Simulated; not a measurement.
Take the following structure.

```
Ge S
1.0
    10.48100    0.00000    0.00000
     0.00000    3.64600    0.00000
     0.00000    0.00000    4.29900
Ge S
4 4
Direct
  0.12114 0.25000 0.12752
  0.37886 0.75000 0.62752
  0.62114 0.25000 0.37248
  0.87886 0.75000 0.87248
  0.85038 0.25000 0.49768
  0.64962 0.75000 0.99768
  0.35038 0.25000 0.00232
  0.14962 0.75000 0.50232
```

Question: Give a crystallographic description of this input.

Answer: The material is GeS. It belongs to space group Pnma (No. 62) and has a primitive orthorhombic lattice. With Z = 4, the cell contains 4 Ge, 4 S. Ge is surrounded by three S in a trigonal pyramidal arrangement at 2.45 to 2.46 Å. S bonds to three Ge in a trigonal pyramidal arrangement at 2.45 to 2.46 Å. The contacts within bonding distance build GeS layers parallel to (100).

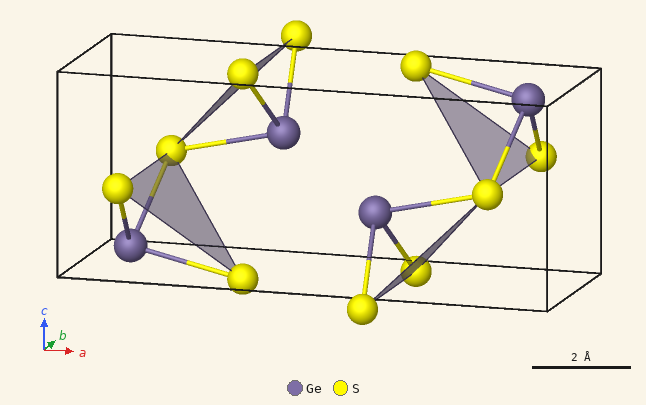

Drawn in the polyhedral manner and seen slightly off an axis. The lines enclose the conventional unit cell; boundary atoms appear with their images. A few atoms beyond the faces are included.

The structure comes from a structure as deposited in the Crystallography Open Database. Earlier steps of the study may have refined or changed the cell and positions. It was run through an electronic-structure code as a DFT input.

Run time: the run behind this (8 atoms in its input) needed 10 min (wall time) on one thread of Intel Xeon Platinum 8259CL (Skylake/Cascade Lake). Launch command: `dft run input.yaml --threads 1 --pin off --max-ram 3072MiB --backend cpu --events-out ev --progress --plain --runs-dir out`. The host was shared, and the program was a development build.
